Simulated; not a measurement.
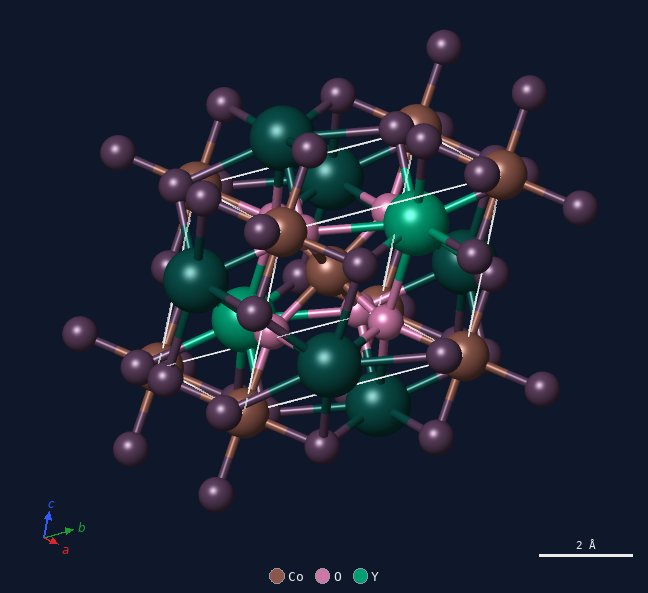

An orthographic ball-and-stick view of the structure, slightly off an axis. The lines enclose the cell (the run's own, in a reduced setting); boundary atoms appear with their images. Neighbours across the faces are drawn wherever a bond reaches them, in fainter colours.

Theory: DFT, PAW plane waves, LDA. Numerical settings: wavefunction cutoff 420 eV, k-points about 0.28 Å⁻¹ apart, Fermi-Dirac smearing of 0.027 eV, collinear spins.

What net charge does each kind of atom have (Bader)?

Answer. Y +2.13 e; Co +1.30 e; O -1.14 e.

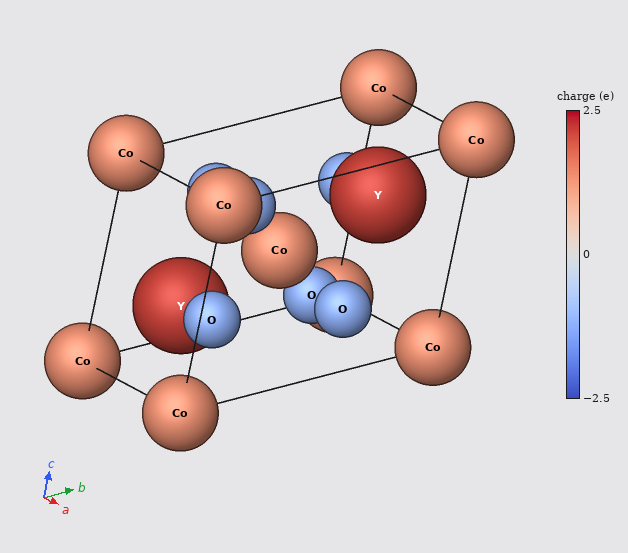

The atoms coloured by those charges.

The structure was taken from a generated cell, made by putting these elements into a known structure type (the compound may or may not exist in this form). The geometry was optimised with the program, DFT, PAW plane waves, LDA.

At this level of theory the cell isn't at rest (compressed, at 5 GPa), so its distances can differ from those at equilibrium, the more so the softer the solid.

The run behind this (10 atoms in its input) needed 10 min of wall time on 2 threads of AMD EPYC 9R14 (Zen 4), with a peak memory of 0.92 GiB. Command: `dft run input.yaml --threads 2 --pin off --max-ram 4096MiB --backend cpu --events-out ev --progress --plain --runs-dir out`. The host was shared, and the program was a development build.
